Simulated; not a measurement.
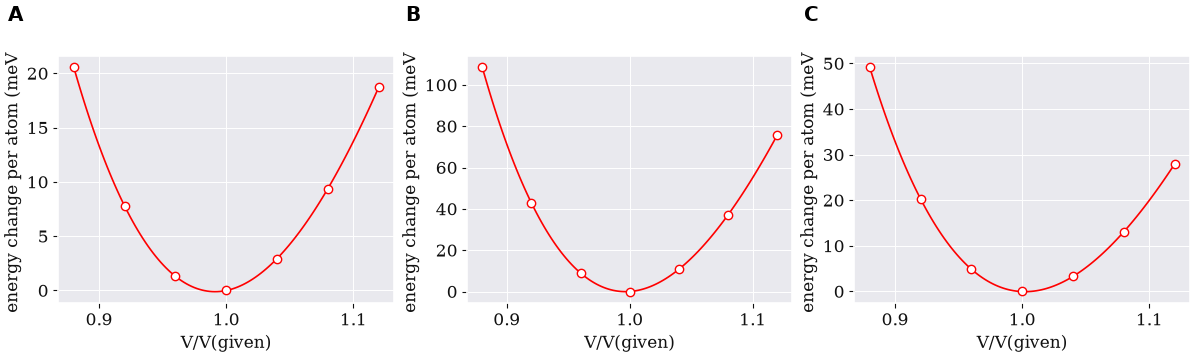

Each panel shows the energy change per atom against V/V(given) for one of these solids: Ba, Pm-3m (No. 221), 67.5 Å³/atom; Ga, Cmcm (No. 63), 19.9 Å³/atom; Ni, P6/mmm (No. 191), 11.4 Å³/atom.

Calculation: plane-wave DFT, scalar-relativistic PAW made under PBE with cores redone for the functional, no dispersion; the given relaxed cell is scaled uniformly, energy at zero smearing counts from the unscaled cell, pressure at the given Fermi-Dirac smearing is positive in compression. Level: RPBE, no spin polarisation.

Which panel belongs to which solid?

Answer. A is Ba (energy change per atom from 0.00 meV to 20.58 meV, V0 66.9 Å³/atom, B0 6.51 GPa); B is Ni (energy change per atom from 0 meV to 109 meV, V0 11.35 Å³/atom, B0 175 GPa); C is Ga (energy change per atom from 0.00 meV to 49.21 meV, V0 19.96 Å³/atom, B0 40.8 GPa).

For Ga, limits of the calculation: bonds stretch with the cell, so the curve is stiffer than the relaxed crystal.

For Ni, limits of the calculation: held non-magnetic: a magnetic state may lie lower.

Time and hardware: 21 timed runs behind this (RPBE equation of state) took 0.69 to 12 s of wall time each (median 4.1 s), on 2 threads of Arm Neoverse V2 (where recorded). Some hosts were shared, and the program was a development build.
